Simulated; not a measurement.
## BN: band-structure calculation (part 2 of 2)

BN (I4/mmm, 2 atoms in the cell); DFT, HSE06, plane waves, PAW, no spin polarisation; cutoff 420 eV, 8×8×8 k-mesh, Fermi–Dirac smearing of 0.02 eV. The structure was built on a prototype by a generator. The geometry comes from this level: r2SCAN (a point of a series of strains). It belongs to a series of runs on one base structure; here: epitaxial_xy strain -4.9%.

Geometry of the input (Å; fractional positions):
```
0.0000  1.6606  1.8913
1.6606  0.0000  1.8913
1.6606  1.6606  0.0000
B  0.0000  0.0000  0.0000
N  0.5000  0.5000  0.5000
```

```
hybrid outer 2: dexx = +2.170e-7 eV, tail = 1.41e-8 eV, Δε = 3.10e-3 eV (about 1.45e-4 eV left of the loop's levels)
NSCF: frozen V_eff on 7 k-points
hybrid SCF converged: 2 outer / 8 inner (+6 warm-up), last move |dexx| = 2.17e-7 eV, tail = 1.41e-8 eV
Stability not checked: this state was not tested for a lower state beside it, because the functional holds exact exchange (a hybrid, or Hartree-Fock), whose exchange loop this test does not read (fock_operator; see scf.lower_state_search)
Free energy (F): -538.628421 eV
Frozen-core exchange: fock
Harris-Foulkes:  -538.628421 eV  (|F-HF|=4.04e-9)
Internal energy: -538.628421 eV  (E = F + TS)
E sigma→0 (E₀):  -538.628421 eV
Fermi energy:    15.501210 eV
--- Per-component energies (eV) ---
  E_band       = 36.551826
  E_kinetic    = 185.659264
  E_local      = -127.270968  (includes V_loc(G=0)·N_el)
  E_nonlocal   = 55.042849
  E_hartree    = 36.897941
  E_xc         = -75.906474
  E_vxc        = -93.586906  (∫ρ·V_xc dr)
  E_exx        = -19.212003  (= α·E_x^exact, valence–valence)
  E_paw        = -204.422925  (= ΣΔE_a)
  E_vpaw       = -18.664982  (= ΣTr[D̂ρ^β])
  E_aug_tail   = 0.000098  (compensation charges beyond the density's cutoff)
  E_ewald      = -389.381501
  E_core_change = -0.034703  (= ΣΔE_core)
  E_smearing   = -0.000000  (= −TS)
  E_closure    = 0.000001  (closes the sum)
  Σ components = -538.628421   (vs F -538.628421, Δ=0.00e0)
--- Forces (eV/Å), atoms counted from 1 ---
  atom   1  B     -0.00000000    -0.00000000     0.00000000
  atom   2  N      0.00000000     0.00000000     0.00000000
  max |Σ_I F_I| component: 5.52e-30 eV/Å
--- Stress (GPa, compression-positive) ---
       19.662852       0.000000       0.000000
        0.000000      19.662852       0.000000
        0.000000       0.000000      -8.250341
  P = ⅓ Tr σ = 10.3585 GPa (103.585 kbar)
--- Band table (eV; the first three rows and the last of 59) ---
  k-point 0: bands = ["-10.6632", "12.2875", "12.2875", "15.0569", "24.4859", "25.7003", "31.2390", "31.2390"]
  k-point 1: bands = ["-10.1849", "10.7225", "12.4557", "14.4329", "23.3058", "26.4871", "29.4219", "30.1255"]
  k-point 2: bands = ["-8.7820", "6.8530", "12.9660", "13.6028", "21.1885", "26.0562", "26.2434", "29.9730"]
  k-point 58: bands = ["-3.8679", "0.8952", "8.8413", "8.8413", "19.3454", "25.7015", "31.1257", "32.8265"]
```

File bands.tsv:
```
# k_distance	band_0	band_1	band_2	band_3	band_4	band_5	band_6	band_7
# fermi_ev = 15.501212
# lock_threshold_ev = 1e-6
# [0, 0, 0] at k_distance = 0.000000
# [0.5, 0, 0.5] at k_distance = 1.891808
# [0.625, 0.25, 0.625] at k_distance = 2.521200
# [0.375, 0.375, 0.75] at k_distance = 3.657364
# [0.5, 0.5, 0.5] at k_distance = 4.723745
# [0.5, 0.25, 0.75] at k_distance = 5.982528
# [0, 0.5, 0.5] at k_distance = 8.097634
# levels_relative_to = fermi_ev
# free_energy_ev = -538.628421
# largest_residual_norms_ev = 2.367e-4 2.728e-4 3.365e-4 4.038e-4 5.503e-4 1.780e-4 8.181e-4 8.225e-4
0.000000	-26.164433	-3.213709	-3.213709	-0.444318	8.984668	10.199106	15.737815	15.737815
1.891808	-16.413841	-14.347340	-9.585771	-6.068257	0.458181	8.377138	12.488766	19.082873
2.521200	-17.376575	-13.081900	-10.895002	-6.281023	2.650685	10.294353	14.133845	17.452546
3.657364	-18.835331	-13.006058	-11.422347	-5.127181	5.837860	12.734287	14.071231	14.760270
4.723745	-20.525660	-15.244415	-2.651376	-1.357864	3.493507	6.485516	9.168350	15.410116
5.982528	-17.984411	-11.486595	-11.435355	-9.129792	7.839297	10.762517	13.180263	17.016693
8.097634	-16.413841	-14.347340	-9.585771	-6.068257	0.458181	8.377138	12.488766	19.082873
```

File rho_z.tsv:
```
# z_ang	rho[e/angstrom^3]
# format = dft-planar-average/11
# lattice	0.000000000	1.660629629	1.891289364
# lattice	1.660629629	0.000000000	1.891289364
# lattice	1.660629629	1.660629629	0.000000000
# sites	2
# site	5	0.000000000	0.000000000	0.000000000
# site	7	1.660629629	1.660629629	1.891289364
0.000000	4.441266e-1
0.146780	4.669743e-1
0.293561	5.314609e-1
0.440341	6.295010e-1
0.587121	7.543854e-1
0.733902	8.912804e-1
0.880682	1.008696e0
1.027462	1.079969e0
1.174242	1.102238e0
1.321023	1.079969e0
1.467803	1.008696e0
1.614583	8.912804e-1
1.761364	7.543854e-1
1.908144	6.295010e-1
2.054924	5.314609e-1
2.201705	4.669743e-1
```

File v_z.tsv:
```
# z_ang	v_es[eV]	v_tot[eV]
# format = dft-planar-average/11
# xc	hse06
# density_cutoff_ev	1680
# datasets	B=:simpson_from_first_knot:soft:fock:shift=0	N=:simpson_from_first_knot:soft:fock:shift=0
# lattice	0.000000000	1.660629629	1.891289364
# lattice	1.660629629	0.000000000	1.891289364
# lattice	1.660629629	1.660629629	0.000000000
# sites	2
# site	5	0.000000000	0.000000000	0.000000000
# site	7	1.660629629	1.660629629	1.891289364
0.000000	8.794806e-2	-1.024424e1
0.146780	6.663632e-1	-9.723390e0
0.293561	2.139850e0	-8.428459e0
0.440341	3.577390e0	-7.291412e0
0.587121	4.228946e0	-6.996384e0
0.733902	3.866540e0	-7.669728e0
0.880682	2.703991e0	-9.056936e0
1.027462	1.516784e0	-1.037451e1
1.174242	1.048332e0	-1.088258e1
1.321023	1.516784e0	-1.037451e1
1.467803	2.703991e0	-9.056936e0
1.614583	3.866540e0	-7.669728e0
1.761364	4.228946e0	-6.996384e0
1.908144	3.577390e0	-7.291412e0
2.054924	2.139850e0	-8.428459e0
2.201705	6.663632e-1	-9.723390e0
```

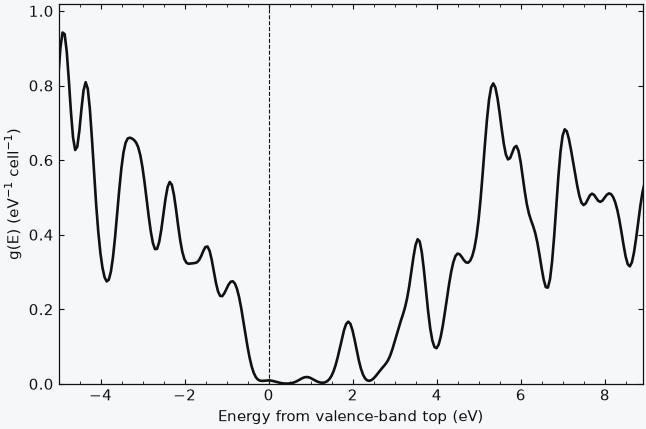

Density of states (the curve is built from the levels of the k mesh with Gaussians 0.4 eV wide, which also blur the band edges), with energies from the valence-band top. There is a gap of 0.90 eV on the k-point mesh. Small ripples come from the finite k-point mesh.

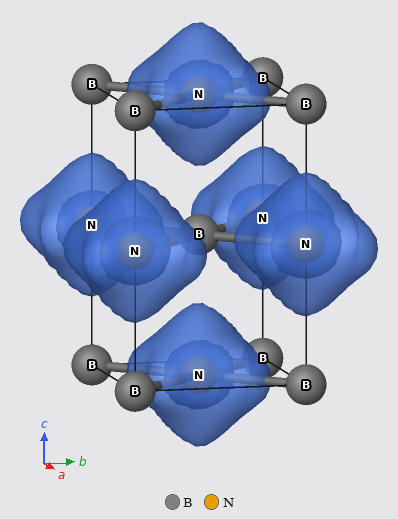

Isosurface of the electron localisation function at 0.7 (blue), seen slightly off an axis. Only the valence region is drawn (cores and ρ < 0.01 e/Å³ removed). Sticks mark near contacts. The outline is the cell set on symmetry axes. Values along some short contacts: In a PAW calculation such maps are meaningful between the atoms, not at the nuclei.

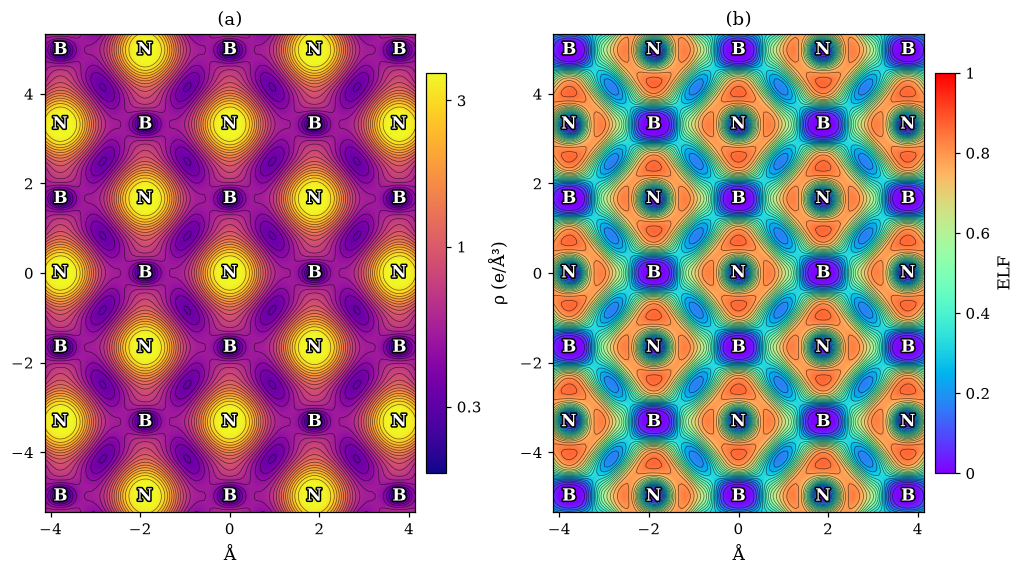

(a) valence electron density; (b) ELF on the (11̄0) plane of the conventional cell. Atoms in the plane: B and N. Away from the nuclei the density in this plane falls to 0.32 e/Å³ at its lowest.

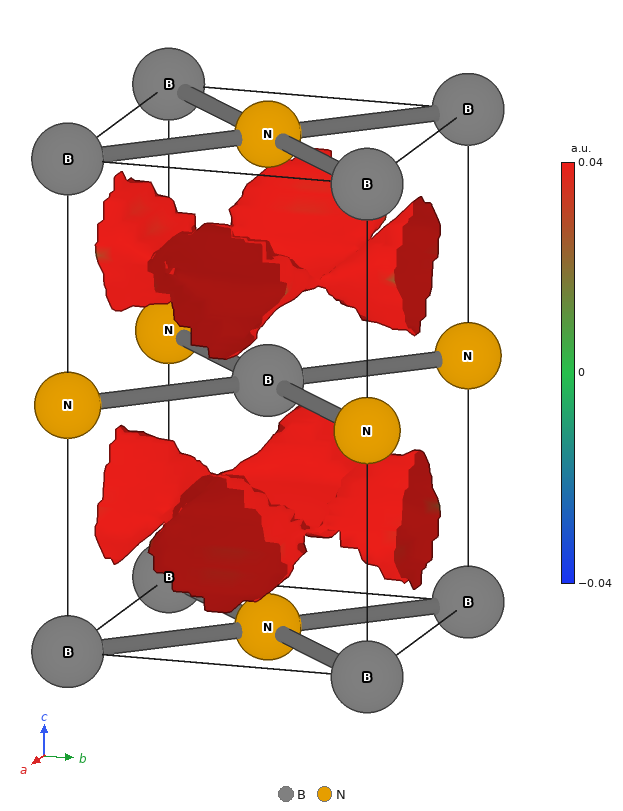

Non-covalent interaction (NCI) plot: the surface where the reduced density gradient is 0.6, for densities under 0.05 a.u., coloured by sign(λ₂)ρ; seen slightly off an axis. The outline is the cell set on symmetry axes. Sheets between layers or molecules: weak, van der Waals-like contact (green) (×2).

Timing: the HSE06 single point behind this (2 atoms in its input) took 16 s of wall time on 4 threads of Arm Neoverse N1, with a peak memory of 0.64 GiB. Launch command: `dft run input.yaml --threads 4 --pin off --max-ram 3686MiB --backend cpu --events-out ev --progress --plain --runs-dir out`. The host was shared with other jobs. The program was a development build.
